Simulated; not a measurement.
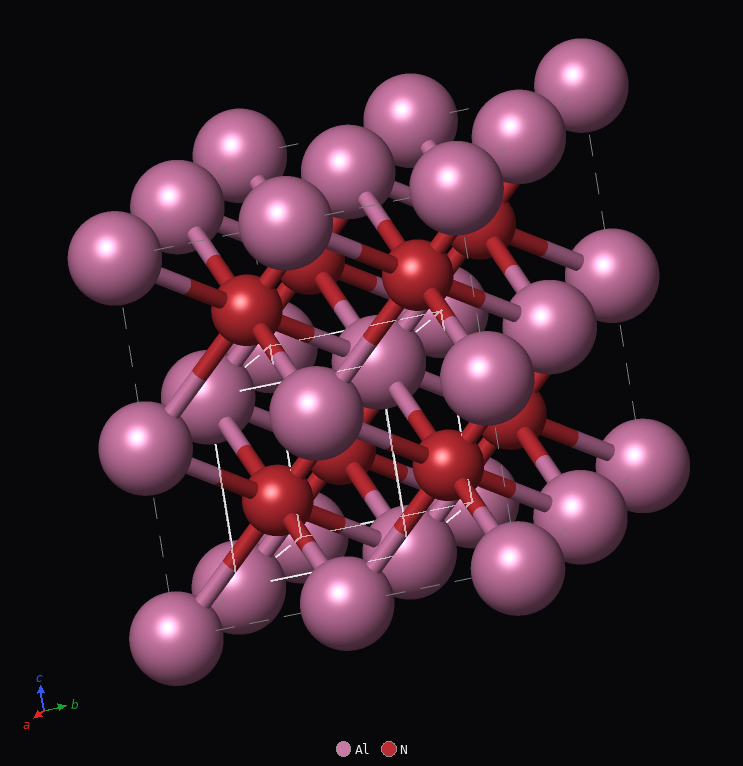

View slightly off an axis, drawn as a ball-and-stick model. Shown are 2×2×2 repeats of the simulation cell, one of them outlined in solid lines.

Input
```yaml
crystal:
  lattice:
    - [-0.0152594184, 2.0237977183, 2.0237977183]
    - [2.0237977183, -0.0152594184, 2.0237977183]
    - [2.0237977183, 2.0237977183, -0.0152594184]
  atoms:
    - { symbol: Al, position: [0.0, 0.0, 0.0] }
    - { symbol: "N", position: [0.5, 0.5, 0.5] }
kpoints:
  mp_grid: { grid: [6, 6, 6] }
hamiltonian:
  xc: pbe
scf:
  occupations: { method: fixed }
gw:
  n_empty_bands: 69
  ecut_chi: 150
  qp_bands: [v2, c2]
  qp_kpoints: band_edges
  screening: { model: contour_deformation }
```

Electronic-structure method: G0W0 on PBE, plane waves, PAW. Parameters: plane-wave cutoff 420 eV, k-point mesh 6×6×6, no spin polarisation.

Q: How large a gap does the method give, if there is one?

A: An insulator with a GW gap of 5.97 eV on the k-mesh; by the Kohn–Sham levels that the GW step starts from, with a gap of 4.36 eV, indirect; the smallest direct gap is 5.35 eV.

The starting point was a structure type filled with these elements by a generator (whether the compound takes this form wasn't checked). Earlier steps of the study, as a rule a relaxation of our own, may have changed the cell and positions, so they can lie some per cent off the listed ones. It was run through an electronic-structure code as a DFT input.

Time and hardware: the run behind this (2 atoms in its input) took 6.2 s (wall time) on one NVIDIA H100 GPU, with 2 threads of AMD EPYC 7R13 (Zen 3). The host was shared with other jobs. The program was a development build.
